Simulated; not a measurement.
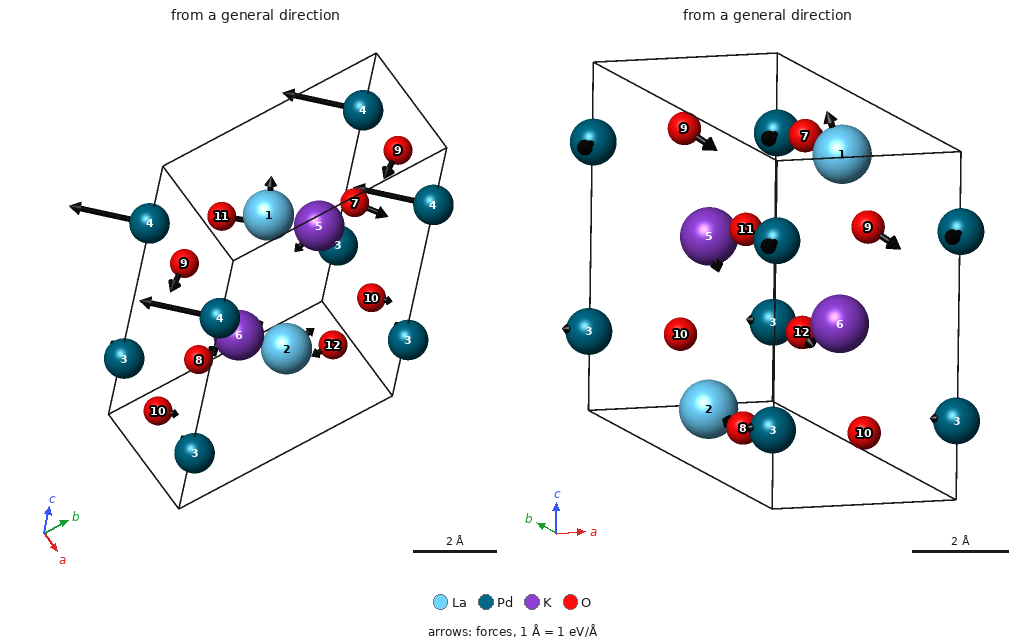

View from two general directions, drawn as a spheres-only model. One simulation cell is outlined, and atoms on its boundary appear in each equivalent place. The arrows are the computed forces on the atoms.

System: KLaPdO$_{3}$. The numbers come from DFT, PAW plane waves, PBE, using wavefunction cutoff 420 eV, a 5×3×3 sampling of the Brillouin zone, Fermi-Dirac smearing of 0.1 eV, no spin polarisation.

Could this be the end point of a relaxation?

Answer. No. The atoms still feel forces of up to about 1.6 eV/Å, far above a usual threshold of 0.01 to 0.03 eV/Å.

Name the atom under the greatest force.

Answer. Pd4, about 1.6 eV/Å.

Where the cell comes from: a known structure type with the cell strained and the atoms shaken on purpose. No relaxation was applied. It was run through an electronic-structure code as a DFT input.

The run behind this (12 atoms in its input) took 50 s of wall time on 2 threads (processor not recorded). The program was a development build.
